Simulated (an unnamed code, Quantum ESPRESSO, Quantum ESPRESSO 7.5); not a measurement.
## 1T-GeCl2, 1 layer: biaxial strain by an ASE script

Aim: band edges, gap and stiffness of 1T-GeCl2, 1 layer under biaxial strain.

Program: Quantum ESPRESSO 7.5. Level of theory: plane-wave DFT, PBE, GBRV ultrasoft pseudopotentials (geometry by the unnamed code with PAW datasets; geometry under PBE). Results are calculated unless marked as measured.

## Step 1: Set-up

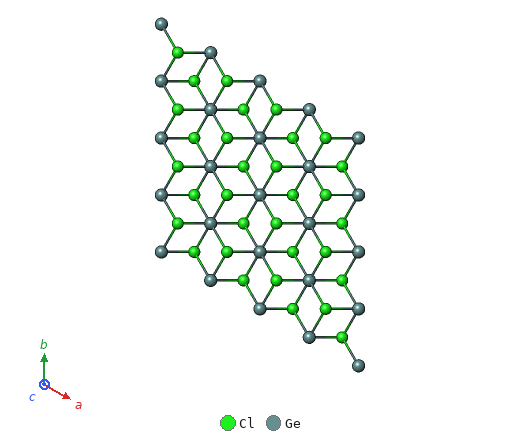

Start, viewed from above; chlorine green, germanium teal. 4×4×1 cells are drawn. Some periodic images of atoms are drawn too.

The cell holds 3 atoms: 2 Cl and 1 Ge. Its edges and angles: a = 3.039 Å, b = 3.039 Å, c = 17.588 Å, α = 90.0°, β = 90.0°, γ = 120.0°. It derives from GeCl2. Vacuum lies along c.

This sheet is a model structure: its symmetry is held, and its stability is not tested here.

## Step 2: Relaxation with the unnamed code

A relaxation in the unnamed code fixes the structure of this slab for the runs on it.

Input file input.yaml:

```yaml
crystal:
  lattice:
    - [3.03854, 0.0, 0.0]
    - [-1.51927, 2.6314528304, 0.0]
    - [0.0, 0.0, 17.5883005154]
  atoms:
    - { symbol: Cl, position: [0.6666666667, 0.3333333333, 0.4264198234] }
    - { symbol: Ge, position: [0.0, 0.0, 0.5] }
    - { symbol: Cl, position: [0.3333333333, 0.6666666667, 0.5735801766] }
kpoints:
  mp_grid: { grid: [12, 12, 1] }
hamiltonian:
  xc: pbe
scf:
  occupations: { method: fermi_dirac, width: 0.05 }
  convergence: { dr2_threshold: 1.0e-08 }
efield:
  axis: 3
  dipole_correction: true
  ramp_position: 0.97
  ramp_width: 0.04
relax:
  f_tol: 0.01
  cell: { fix: [c, alpha, beta] }
output:
  write_potential: true
  write_density: true
  volumetric_format: npy
```

Launch:

```
$ dft run input.yaml --threads 2 --pin off --max-ram 4096MiB --backend cpu --events-out ev --progress --plain --runs-dir out
```

Numbers of over 12 decimals in the logs are rounded to 6 here.

Log:

```text
Warning: relax.cell: scf.convergence.dr2_threshold = 1e-8 eV is looser than the 3e-10 eV advised for a relaxation that steers and ends on the stress (1e-10 eV for each atom of the cell: 3). What an SCF threshold leaves in a stress goes as its square root, and in the free energy as the threshold itself, and one threshold admits the most on a small cell: [figures from the program's tests cut] Set scf.convergence.dr2_threshold to 3e-10 eV or tighter. The threshold is an SCF's pass mark: one that does not reach it within its budget of iterations ends unconverged, or closes short of it on a stop that the run arms, and scf.convergence.dr2_threshold's page says what that costs each kind of run
Engine: dft, aarch64-unknown-linux-gnu
Pseudopotentials: kind: paw
Pseudopotential: Cl, paw, valence charge 7, recommended cutoff 420 eV (normal), Cl.paw
Pseudopotential: Ge, paw, valence charge 14, recommended cutoff 420 eV (normal), Ge.paw
Functional definition: PBE
  parameter kappa = 0.804
  parameter beta = 0.066725
  exchange = pbe_x(kappa = kappa, mu = beta*pi^2/3)
  correlation = pbe_c(beta = beta)
Crystal: 3 atoms, lattice volume = 140.632 Å³
Basis set: ecut = 420 eV, 2723 PW (Γ), exchange–correlation on 48×48×240 points (8 copies of the dense FFT grid, shifted against one another)
Bands: 18, of which v1, the nominal top of the filled ones, is band 14 counted from 1 (13 counted from 0)
Symmetry: 6 space group operations
k-points: 19 of 144 (time reversal used)
Non-local potential: Cl, projectors of the file, l = 0: 2, l = 1: 2, l = 2: 2
Non-local potential: Ge, projectors of the file, l = 0: 2, l = 1: 2, l = 2: 3, l = 3: 1
PAW form: soft (Blöchl's): semilocal exchange-correlation on the pseudo side does not see the compensation charge
PAW one-centre angular grid: Cl, 110 points (default); XC on 64 Gauss nodes
PAW one-centre angular grid: Ge, 590 points (default); XC on 64 Gauss nodes
Initial density: superposition of atomic densities (neutral atoms: chi_scale 0, normalization atom), corrected by the library's trained network
Initial wavefunctions: pseudopotential atomic-orbital guess
Functional: x = pbe(κ = 0.804, μ = 0.219515), c = pbe(β = 0.066725)
SCF iter   1: F=—  HF=-6449.733036 eV  |F-HF|=—  |Δ(HF+E_count)|=         —  Δρ=5.40e-3  dr2=7.83e-2  ethr=1.77e-3  p=-0.000 e·Å  D=-5.81e-4 V/Å  ΔV_dip=0.01 eV  dr2_dipole=9.57e-7  V_vac-E_F(+/−)=1.34/1.33 eV  ⟨swp⟩=9.4  Hψ=2251  notcnv=0
efield: sawtooth ramp at fractional position 0.9700 (set: `efield.ramp_position`, or a place that a band, a saddle search or an elastic batch's reference lends), width 0.0400; the density the first Hamiltonian is built on has a dipole p = -0.000 e·Å; the dipole correction subtracts the counter field D = -5.81e-4 V/Å, which shifts the + side's vacuum level by +0.01 eV against the − side's; the planar-averaged density in the ramp window peaks in size at 5.1e-5 e/Å³
preconditioner: auto → none  [insulator: Δε(μ)=0.805 eV  Ē_g=19.144 eV  σ=0.050 eV  W_gap=1.00  n_scr=10 (ndim 8)  ℏωp=16.6 eV  f_vac=0.664  D(μ)=0.00/eV (n_scr^D=0)  ε∞_Penn≈1.7]
SCF iter   2: F=—  HF=-6449.718122 eV  |F-HF|=—  |Δ(HF+E_count)|=   1.49e-2  Δρ=3.62e-3  dr2=3.35e-2  ethr=2.80e-4  p=0.000 e·Å  D=2.04e-4 V/Å  ΔV_dip=-0.00 eV  dr2_dipole=5.73e-6  V_vac-E_F(+/−)=2.10/2.10 eV  ⟨swp⟩=4.2  Hψ=1029  notcnv=0
SCF iter   3: F=—  HF=-6449.711061 eV  |F-HF|=—  |Δ(HF+E_count)|=   7.06e-3  Δρ=1.94e-3  dr2=3.44e-3  ethr=1.20e-4  p=-0.001 e·Å  D=-1.02e-3 V/Å  ΔV_dip=0.02 eV  dr2_dipole=3.64e-5  V_vac-E_F(+/−)=1.88/1.86 eV  ⟨swp⟩=2.5  Hψ=535  notcnv=0
SCF iter   4: F=—  HF=-6449.711427 eV  |F-HF|=—  |Δ(HF+E_count)|=   3.66e-4  Δρ=7.89e-4  dr2=3.54e-3  ethr=1.23e-5  p=0.004 e·Å  D=4.54e-3 V/Å  ΔV_dip=-0.08 eV  dr2_dipole=9.36e-4  V_vac-E_F(+/−)=1.94/2.02 eV  ⟨swp⟩=3.4  Hψ=687  notcnv=0
SCF iter   5: F=—  HF=-6449.711926 eV  |F-HF|=—  |Δ(HF+E_count)|=   4.99e-4  Δρ=7.75e-4  dr2=7.00e-3  ethr=1.23e-5  p=-0.005 e·Å  D=-6.73e-3 V/Å  ΔV_dip=0.12 eV  dr2_dipole=2.00e-3  V_vac-E_F(+/−)=2.06/1.95 eV  ⟨swp⟩=2.4  Hψ=504  notcnv=0
SCF iter   6: F=—  HF=-6449.711236 eV  |F-HF|=—  |Δ(HF+E_count)|=   6.90e-4  Δρ=2.50e-4  dr2=5.75e-4  ethr=1.23e-5  p=-0.002 e·Å  D=-1.93e-3 V/Å  ΔV_dip=0.03 eV  dr2_dipole=1.64e-4  V_vac-E_F(+/−)=2.03/2.00 eV  ⟨swp⟩=1.7  Hψ=402  notcnv=0
SCF iter   7: F=—  HF=-6449.711188 eV  |F-HF|=—  |Δ(HF+E_count)|=   4.85e-5  Δρ=5.49e-5  dr2=2.12e-5  ethr=2.05e-6  p=-0.000 e·Å  D=-1.65e-4 V/Å  ΔV_dip=0.00 eV  dr2_dipole=4.34e-6  V_vac-E_F(+/−)=2.03/2.02 eV  ⟨swp⟩=1.7  Hψ=401  notcnv=0
SCF iter   8: F=—  HF=-6449.711200 eV  |F-HF|=—  |Δ(HF+E_count)|=   1.25e-5  Δρ=1.45e-5  dr2=3.81e-7  ethr=7.56e-8  p=0.000 e·Å  D=2.92e-5 V/Å  ΔV_dip=-0.00 eV  dr2_dipole=3.21e-9  V_vac-E_F(+/−)=2.02/2.03 eV  ⟨swp⟩=2.3  Hψ=532  notcnv=0
SCF iter   9: F=—  HF=-6449.711217 eV  |F-HF|=—  |Δ(HF+E_count)|=   1.69e-5  Δρ=3.36e-6  dr2=2.22e-8  ethr=1.36e-9  p=0.000 e·Å  D=4.55e-5 V/Å  ΔV_dip=-0.00 eV  dr2_dipole=1.63e-9  V_vac-E_F(+/−)=2.02/2.02 eV  ⟨swp⟩=2.6  Hψ=614  notcnv=0
SCF iter  10: F=-6449.711217 eV  HF=-6449.711217 eV  |F-HF|=2.64e-9  |Δ(HF+E_count)|=   2.68e-9  Δρ=1.33e-6  dr2=3.66e-9  ethr=3.57e-11  p=0.000 e·Å  D=3.93e-6 V/Å  ΔV_dip=-0.00 eV  dr2_dipole=3.47e-10  V_vac-E_F(+/−)=2.02/2.02 eV  ⟨swp⟩=10.5  Hψ=2595  notcnv=0
SCF 1 converged in 10 iterations: F = -6449.711217 eV  dr2 = 3.66e-9
  greatest PAW one-centre occupation: 0.999 electrons in one spin orbital (limit 2), on the Ge atom at site 1 (counted from 0), in its partial waves of l = 2
relax step   1: F+E_penalty+E_count = -6449.71121693 eV  Δ(F+E_penalty+E_count) = +0.000e0 eV  max|allowed force component| = 7.425e0 eV/Å  Δτ_max = 0.0000 Å  P = +26.874 GPa  Ω = 140.632 Å³  fix = [c, alpha, beta]  reactions: c +21.895 GPa  (10 SCF iters, accepted)
Crystal: 3 atoms, lattice volume = 154.604 Å³
Basis set: ecut = 420 eV, 3071 PW (Γ), exchange–correlation on 48×48×240 points (8 copies of the dense FFT grid, shifted against one another)
Initial density: handed on by an earlier stage of this run
Initial wavefunctions: those handed on with the density
iter 1 solved again at ethr=8.98e-4 eV; its pass at ethr=3.10e-3 eV (dr2=2.52e-1 eV) is discarded
SCF iter   1: F=—  HF=-6453.541597 eV  |F-HF|=—  |Δ(HF+E_count)|=         —  Δρ=7.85e-3  dr2=2.53e-1  ethr=8.98e-4  p=0.000 e·Å  D=5.11e-6 V/Å  ΔV_dip=-0.00 eV  dr2_dipole=1.18e-10  V_vac-E_F(+/−)=2.76/2.76 eV  ⟨swp⟩=1.0  Hψ=2402  notcnv=0
[...]
relax step  10: F+E_penalty+E_count = -6456.28422911 eV  Δ(F+E_penalty+E_count) = -2.254e-2 eV  max|allowed force component| = 1.115e-1 eV/Å  Δτ_max = 0.0556 Å  P = -0.262 GPa  Ω = 239.503 Å³  energy of the carried Pulay correction = -1.186e-3 eV  fix = [c, alpha, beta]  reactions: c -0.220 GPa  (8 SCF iters, accepted)
relax step  11: F+E_penalty+E_count = -6456.28760569 eV  Δ(F+E_penalty+E_count) = -3.377e-3 eV  max|allowed force component| = 5.971e-2 eV/Å  Δτ_max = 0.0262 Å  P = +0.075 GPa  Ω = 236.975 Å³  energy of the carried Pulay correction = -1.068e-3 eV  fix = [c, alpha, beta]  reactions: c +0.119 GPa  (8 SCF iters, accepted)
relax step  12: F+E_penalty+E_count = -6456.28847204 eV  Δ(F+E_penalty+E_count) = -8.664e-4 eV  max|allowed force component| = 2.030e-3 eV/Å  Δτ_max = 0.0149 Å  P = -0.003 GPa  Ω = 236.395 Å³  energy of the carried Pulay correction = -1.041e-3 eV  fix = [c, alpha, beta]  reactions: c +0.005 GPa  (6 SCF iters, accepted)
Basis set: ecut = 420 eV, 4667 PW (Γ), exchange–correlation on 54×54×240 points (8 copies of the dense FFT grid, shifted against one another)
iter 1 solved again at ethr=4.31e-7 eV; its pass at ethr=3.10e-3 eV (dr2=1.21e-4 eV) is discarded
SCF iter   1: F=—  HF=-6456.256514 eV  |F-HF|=—  |Δ(HF+E_count)|=         —  Δρ=8.41e-4  dr2=5.22e-5  ethr=4.31e-7  p=-0.000 e·Å  D=-4.22e-6 V/Å  ΔV_dip=0.00 eV  dr2_dipole=2.28e-10  V_vac-E_F(+/−)=5.66/5.66 eV  ⟨swp⟩=3.0  Hψ=2864  notcnv=0
efield: sawtooth ramp at fractional position 0.9700 (set: `efield.ramp_position`, or a place that a band, a saddle search or an elastic batch's reference lends), width 0.0400; the density the first Hamiltonian is built on has a dipole p = -0.000 e·Å; the dipole correction subtracts the counter field D = -4.22e-6 V/Å, which shifts the + side's vacuum level by +0.00 eV against the − side's; the planar-averaged density in the ramp window peaks in size at 9.9e-6 e/Å³
preconditioner: auto → Resta (q_TF=auto, 1.912 Å⁻¹)  ε∞=2.0  [insulator: Δε(μ)=2.617 eV  Ē_g=10.326 eV  σ=0.050 eV  W_gap=1.00  n_scr=28 (ndim 8)  ℏωp=10.2 eV  f_vac=0.656  D(μ)=0.00/eV (n_scr^D=0)  ε∞_Penn≈2.0  vacuum switching on, ρ_ref=7.7e-3 e/Å³]
SCF iter   2: F=—  HF=-6456.279047 eV  |F-HF|=—  |Δ(HF+E_count)|=   2.25e-2  Δρ=4.23e-4  dr2=1.53e-5  ethr=1.86e-7  p=-0.000 e·Å  D=-9.15e-6 V/Å  ΔV_dip=0.00 eV  dr2_dipole=2.03e-10  V_vac-E_F(+/−)=5.67/5.67 eV  ⟨swp⟩=2.2  Hψ=592  notcnv=0
SCF iter   3: F=—  HF=-6456.287387 eV  |F-HF|=—  |Δ(HF+E_count)|=   8.34e-3  Δρ=1.73e-4  dr2=2.21e-6  ethr=5.47e-8  p=-0.000 e·Å  D=-3.66e-6 V/Å  ΔV_dip=0.00 eV  dr2_dipole=3.41e-10  V_vac-E_F(+/−)=5.67/5.67 eV  ⟨swp⟩=2.2  Hψ=589  notcnv=0
SCF iter   4: F=—  HF=-6456.289511 eV  |F-HF|=—  |Δ(HF+E_count)|=   2.12e-3  Δρ=1.57e-5  dr2=8.40e-8  ethr=7.88e-9  p=-0.000 e·Å  D=-1.47e-5 V/Å  ΔV_dip=0.00 eV  dr2_dipole=2.35e-9  V_vac-E_F(+/−)=5.66/5.66 eV  ⟨swp⟩=3.1  Hψ=794  notcnv=0
SCF iter   5: F=—  HF=-6456.289544 eV  |F-HF|=—  |Δ(HF+E_count)|=   3.30e-5  Δρ=3.31e-6  dr2=5.96e-8  ethr=3.57e-11  p=0.000 e·Å  D=1.02e-5 V/Å  ΔV_dip=-0.00 eV  dr2_dipole=1.06e-8  V_vac-E_F(+/−)=5.66/5.66 eV  ⟨swp⟩=13.4  Hψ=2741  notcnv=0
SCF iter   6: F=—  HF=-6456.289545 eV  |F-HF|=—  |Δ(HF+E_count)|=   3.21e-7  Δρ=1.63e-6  dr2=2.22e-8  ethr=2.13e-10  p=-0.000 e·Å  D=-1.77e-5 V/Å  ΔV_dip=0.00 eV  dr2_dipole=4.41e-9  V_vac-E_F(+/−)=5.66/5.66 eV  ⟨swp⟩=2.0  Hψ=624  notcnv=0
SCF iter   7: F=-6456.289545 eV  HF=-6456.289545 eV  |F-HF|=1.35e-8  |Δ(HF+E_count)|=   1.80e-8  Δρ=5.89e-7  dr2=1.21e-9  ethr=3.57e-11  p=-0.000 e·Å  D=-6.56e-6 V/Å  ΔV_dip=0.00 eV  dr2_dipole=9.93e-13  V_vac-E_F(+/−)=5.66/5.66 eV  ⟨swp⟩=8.9  Hψ=2079  notcnv=0
SCF 13 converged in 7 iterations: F = -6456.289545 eV  dr2 = 1.21e-9
relax step  13: F+E_penalty+E_count = -6456.28954476 eV  Δ(F+E_penalty+E_count) = -1.073e-3 eV  max|allowed force component| = 1.852e-3 eV/Å  Δτ_max = 0.0000 Å  P = +0.001 GPa  Ω = 236.395 Å³  fix = [c, alpha, beta]  reactions: c +0.004 GPa  stress off target by 6.04e-5 GPa on what of the cell is left free  SCF on the basis re-selected at this cell (its energy is not comparable with the rows above)  (7 SCF iters)
basis re-selected at this cell: Δ(F+E_penalty+E_count) = -1.073e-3 eV, ΔP = +0.004 GPa vs the last step (what re-selecting the basis moved, of the pressure what is left beyond the Pulay correction that the steps carried, after the strain that the cell walked since its last selection, with what the two solves' SCF thresholds leave and, on support functions, any second-order correction that the steps lacked; it is no measure of the basis error at this ecutwfc). The dense FFT grid was sized anew with the basis: this SCF ran on 27×27×120 points, the steps before it on 25×25×120, so part of this shift can come from that change (see relax.cell in the input reference). [rest of the remark cut]
WARN: The input density's exchange-correlation potential varies sharply where the density is thin. Do not read a vacuum level from v_tot or v_xc, or from such a field of the output density. On a cell that repeats whose density bears no net charge and no dipole along the vacuum's axis use v_es (v_loc + v_h of the components); under efield.dipole_correction with no amplitude use v_es + v_field, which holds any external [...]
SCF converged after 7 iterations
Free energy (F): -6456.289545 eV
Harris-Foulkes:  -6456.289545 eV  (|F-HF|=1.35e-8)
Internal energy: -6456.289545 eV  (E = F + TS)
E sigma→0 (E₀):  -6456.289545 eV
Fermi energy:    -2.367942 eV
Dipole field:    D = -0.000008 V/Å  (p = -0.000010 e·Å, saw-weighted, corrected)
Work function:   Φ+ = 5.6640 eV   Φ− = 5.6639 eV
Levels:          The Fermi level and band energies are counted from a zero that moves with the ramp; work functions are not
--- Per-component energies (eV) ---
  E_band       = -436.898669
  E_kinetic    = 428.133728
  E_local      = -12248.574744  (includes V_loc(G=0)·N_el)
  E_nonlocal   = 468.155688
  E_hartree    = 5756.165648
  E_xc         = -288.240501
  E_vxc        = -306.058901  (∫ρ·V_xc dr)
  E_paw        = -3329.786156  (= ΣΔE_a)
  E_vpaw       = -290.885765  (= ΣTr[D̂ρ^β])
  E_aug_tail   = 0.000509  (compensation charges beyond the density's cutoff)
  E_efield     = 0.000000  (sawtooth field / dipole correction)
  E_vefield    = 0.000038  (∫n·V_field dr)
  E_ewald      = 2757.856284
  E_smearing   = -0.000000  (= −TS)
  E_closure    = 0.000000  (closes the sum)
  Σ components = -6456.289545   (vs F -6456.289545, Δ=0.00e0)
--- Forces (eV/Å), atoms counted from 1 ---
  atom   1  Cl    -0.00000000     0.00000000    -0.00182283
  atom   2  Ge    -0.00000000    -0.00000000    -0.00002968
  atom   3  Cl     0.00000000    -0.00000000     0.00185245
  max |Σ_I F_I| component: 6.00e-8 eV/Å
--- Stress (GPa, compression-positive) ---
        0.000060      -0.000000       0.000000
        0.000000       0.000060       0.000000
        0.000000       0.000000       0.003690
  P = ⅓ Tr σ = 0.0013 GPa (0.013 kbar)
--- Band table (eV; the first three rows and the last of 19) ---
  k-point 0: bands = [... 10 lower, -5.4308, -5.4308, -5.3825, -4.3849, -1.1228, 0.2956, 0.2956, 2.7761]
  k-point 1: bands = [... 10 lower, -5.5195, -5.3735, -5.3488, -4.1972, -0.9129, 0.2346, 0.3688, 2.9002]
  k-point 2: bands = [... 10 lower, -5.7939, -5.3644, -5.3074, -3.9576, -0.5210, 0.2809, 0.5544, 3.1888]
  k-point 18: bands = [... 10 lower, -6.7884, -5.4411, -5.4411, -3.7378, 0.9170, 0.9170, 1.2664, 4.9723]
--- Relaxed structure (11 steps of the walk, 11 accepted, 2 SCFs on fresh bases) ---
  F+E_penalty+E_count = -6456.28954476 eV   max|allowed force component| = 1.852e-3 eV/Å   (the final SCF, on the basis selected at the relaxed cell)
  cell:  # Å, volume = 236.3953 Å³
    - [3.939509, 0, 0]
    - [-1.969755, 3.411715, 0]
    - [0, 0, 17.5883005154]
  atoms:
    - { symbol: Cl, position: [0.666667, 0.333333, 0.416425] }
    - { symbol: Ge, position: [0, 0, 0.500000] }
    - { symbol: Cl, position: [0.333333, 0.666667, 0.583575] }
```

Run time: 29 s. Hardware: 2 threads of Arm Neoverse V2, shared host; peak memory 0.44 GiB; 57 s of CPU time.

The steps of the relaxation:

| step | energy less that of the first step (eV) | largest force component (eV/Å) | pressure (GPa) | volume (Å³) |
| --- | --- | --- | --- | --- |
| 1 | 0.0000 | 7.4251 | 26.87 | 140.63 |
| 2 | -3.7882 | 3.9235 | 14.13 | 154.60 |
| 3 | -5.6294 | 1.1086 | 5.53 | 169.28 |
| 4 | -6.1141 | 0.3747 | 2.61 | 184.65 |
| 5 | -6.3275 | 0.0670 | 0.79 | 200.80 |
| 6 | -6.3602 | 0.0026 | -0.14 | 211.57 |
| 7 | -6.3605 | 0.0021 | -0.06 | 210.57 |
| 8* | -6.4894 | 0.0021 | 0.80 | 210.57 |
| 9 | -6.5505 | 0.0021 | 0.42 | 221.50 |
| 10 | -6.5730 | 0.1115 | -0.26 | 239.50 |
| 11 | -6.5764 | 0.0597 | 0.08 | 236.97 |
| 12 | -6.5773 | 0.0020 | 0.00 | 236.40 |
| 13* | -6.5783 | 0.0019 | 0.00 | 236.40 |

Relaxation steps marked * repeat the geometry before them on a plane-wave basis chosen anew for their cell, so energy and pressure can jump there.

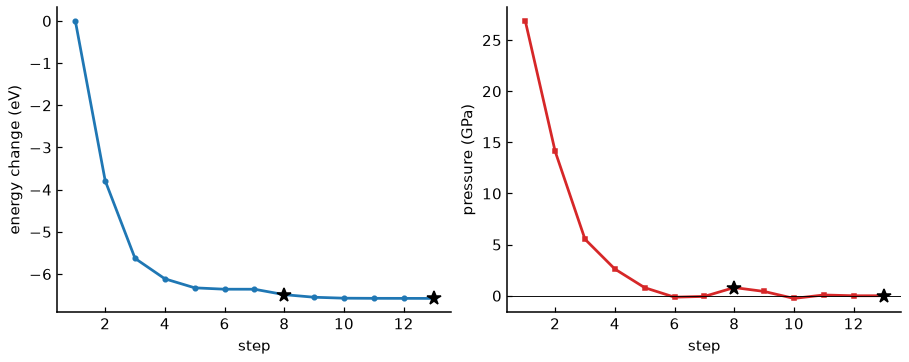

Energy and pressure along the relaxation. Stars mark steps on a basis chosen anew.

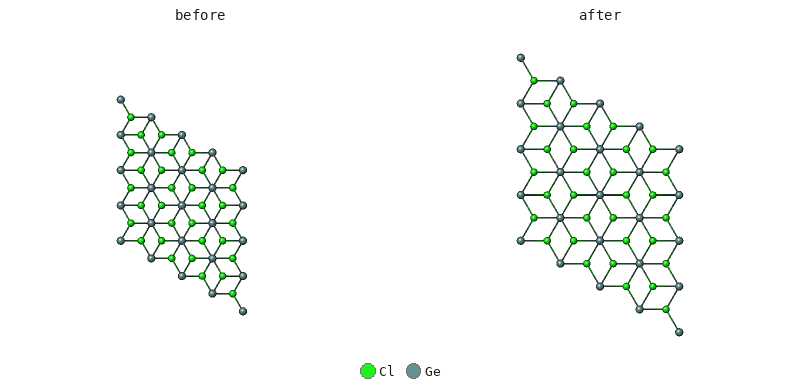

Before and after, at one scale.

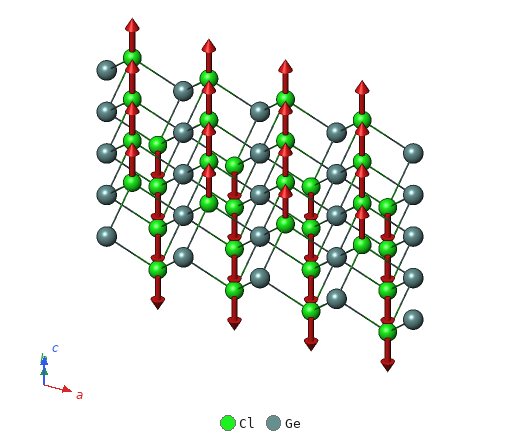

Displacements in the relaxation, exaggerated, measured against the changing cell; the longest in the cell stands for 0.18 Å. 4×4×1 cells are drawn. Some periodic images of atoms are drawn too.

| cell as run | before | after | change |
| --- | --- | --- | --- |
| a (Å) | 3.039 | 3.940 | +29.7 % |
| b (Å) | 3.039 | 3.940 | +29.7 % |

The atoms that moved most (Å, along periodic axes as changes of fractional coordinates times the final cell, across vacuum about the mean position):

| atom | dx | dy | dz | length |
| --- | --- | --- | --- | --- |
| Cl1 | 0.000 | 0.000 | -0.176 | 0.176 |
| Cl3 | 0.000 | 0.000 | 0.176 | 0.176 |

The relaxed structure:

```xyz
3
Lattice="3.9395 0.0000 0.0000 -1.9698 3.4117 0.0000 0.0000 0.0000 17.5883" Properties=species:S:1:pos:R:3
Cl    1.9698    1.1372    7.3242
Ge    0.0000    0.0000    8.7942
Cl    0.0000    2.2745   10.2641
```

This step gave:

```
free energy                                                      : -6456.2895 eV
Fermi energy                                                     : -2.368 eV
gap by band count                                                : 2.615 eV
symmetry operations                                              : 6
dipole along the normal                                          : -1.02e-5 e·Å
vacuum level at the upper face over a Fermi level inside the gap : 5.664 eV
vacuum level at the lower face over a Fermi level inside the gap : 5.664 eV
```

[end of part 1 of 2]

[Logs are printed without paths, hosts, clocks, repeated set-up lines and the standing remarks that a program may print on its own settings, such as how far it seeks lower states.]

[Hosts, paths, dates, database ids (printed as entryN), source tags and the programs' standing remarks are cut or masked in the printed files.]

[Maps of the electrostatic potential energy from the unnamed code leave out the sawtooth potential of an applied field or a dipole correction, so their vacuum need not be flat; planar profiles and work functions include it.]
